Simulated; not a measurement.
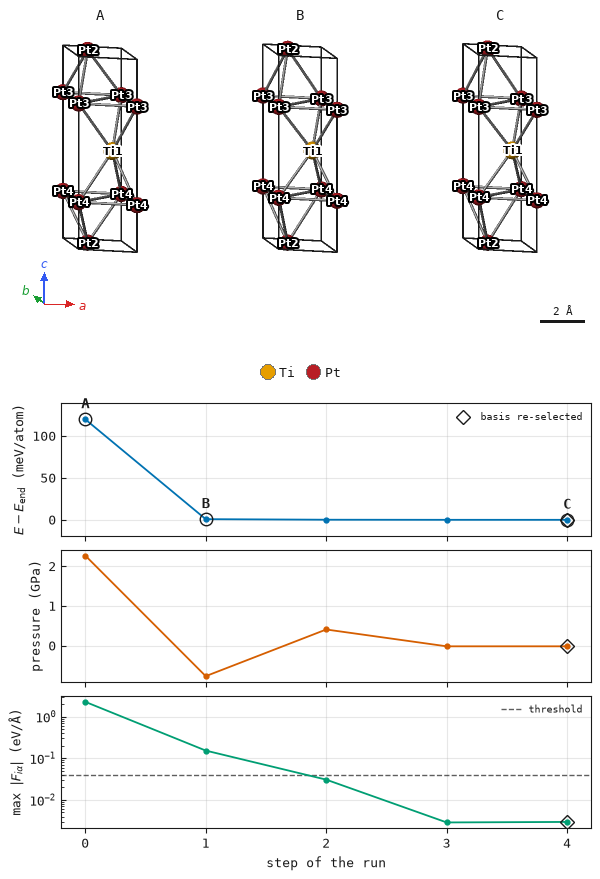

Frames of a relaxation of solid TiPt₃ (a generated structure, set up in P-6m2) (coarse preliminary run), marked on the history of the run. The picture is a ball-and-stick view of the cell of the calculation, seen slightly off an axis.

The calculation used an electronic-structure code, DFT PBE, scalar-relativistic, plane waves, PAW.

Input file:
```yaml
crystal:
  lattice:
    - [2.80916634, 0.0, 0.0]
    - [-1.40458317, 2.43280941, 0.0]
    - [0.0, 0.0, 9.13661535]
  atoms:
    - { symbol: Ti, position: [0.66666667, 0.33333333, 0.5] }
    - { symbol: Pt, position: [0.33333333, 0.66666667, 0.0] }
    - { symbol: Pt, position: [0.0, 0.0, 0.75601] }
    - { symbol: Pt, position: [0.0, 0.0, 0.24399] }
basis:
  ecutwfc: 420
kpoints:
  mp_grid: { grid: [9, 9, 2] }
hamiltonian:
  xc: pbe
scf:
  occupations: { method: gaussian, width: 0.1 }
  lower_state_search: "off"
output:
  forces: true
  stress: true
  eigenvalues: true
relax:
  adjacent_minimum: "off"
  f_tol: 0.04
  max_steps: 70
  cell: { stress_tol: 0.4 }
```

Run as
```bash
dft run input.yaml --threads 1 --pin off --max-ram 2560MiB --backend cpu --events-out ev --progress --plain --runs-dir out
```

> What happens along the run?

Over 3 accepted moves (4 points after the start) the energy falls by 120 meV per atom. Largest force component: 2.3 eV/Å at the start, 0.003 eV/Å at the end. Pressure: 2.27 GPa at the start and −0.02 GPa at the end. The SCF was repeated once at an unchanged geometry on a basis and grid sized afresh for the cell, which shifted the energy by less than 0.05 meV per atom at most. The largest moves relative to the cell, 0.21 Å, are those of Pt3 and Pt4. Pt3 goes along −c. Ti stays in place. The drawn cell changes as follows: a = b 2.809 → 2.803 Å (−0.2 %), c 9.137 → 9.207 Å (+0.8 %); the volume changes by +0.3 %. Near-neighbour distances that change, for instance: Pt2–Pt3 2.757 → 2.942 Å, Ti1–Pt3 2.846 → 2.688 Å, Ti1–Ti1 2.809 → 2.803 Å, Pt2–Pt2 2.809 → 2.803 Å. The space group stays P-6m2 (No. 187). The run took 31 s on 1 thread of Intel(R) Xeon(R) Platinum 8488C (Sapphire Rapids), with other jobs on the host, peak memory 0.41 GiB. Energy changes below include the shifts from bases selected anew. From step 0 to 1: Pt atoms move most (0.20 Å), volume +0.6 %, energy −119 meV per atom. From step 1 to 4: volume −0.3 %, energy −0.8 meV per atom.
